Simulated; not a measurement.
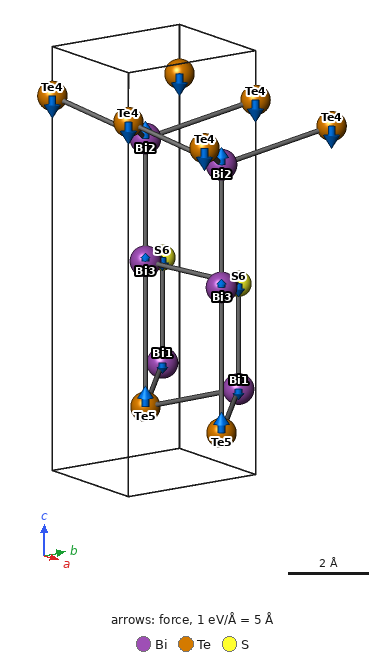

Starting geometry of crystalline Bi3Te2S (a generated structure, set up in P3m1) (coarse preliminary run) with the computed forces as blue arrows. A ball-and-stick model of the cell of the calculation, repeated 2 × 1 × 1 with one cell outlined, seen slightly off an axis.

Level of theory: DFT PBE, scalar-relativistic, plane waves, PAW. (plane-wave cutoff 420 eV; k-point mesh 6 × 6 × 2; occupations gaussian; smearing width 0.1 eV; no spin polarisation; cell and atoms relaxed; force threshold 0.04 eV/Å; at most 70 steps)

> What follows when this structure is relaxed?

It isn't relaxed: the largest force vector, on Te4, is 0.12 eV/Å. The final displacements follow the starting forces only in part (cosine between the two patterns 0.76). The energy falls by 4.5 meV per atom in 3 accepted moves (4 points after the start). The largest force component goes from 0.12 to 0.024 eV/Å. Pressure: 0.13 GPa at the start and −0.04 GPa at the end. At 1 point the geometry stayed and the basis and grid were re-selected for the new cell (energy shift of 0.1 meV per atom at most each time). The largest move relative to the cell is that of Te4, 0.21 Å along −c. By element the largest moves are Te 0.21 Å, Bi 0.03 Å, S 0.02 Å. The volume changes by +2.9 %, with a = b 5.140 → 5.190 Å (+1.0 %), c 10.715 → 10.817 Å (+1.0 %). Among the contacts that change: Bi3–Te5 3.677 → 3.545 Å, Bi3–S6 2.984 → 3.018 Å, Bi1–S6 2.663 → 2.642 Å, Bi2–Te4 3.080 → 3.062 Å. Bond angles that change, for instance: Bi3–Bi2–Te4 105.5° → 101.9°, Te5–Bi1–S6 103.3° → 100.3°, Bi2–Te4–Bi2 113.1° → 115.9°. The space group stays P3m1 (No. 156). The run took 85 s on 1 thread of Arm Neoverse V1, on a shared host, peak memory 0.5 GiB.
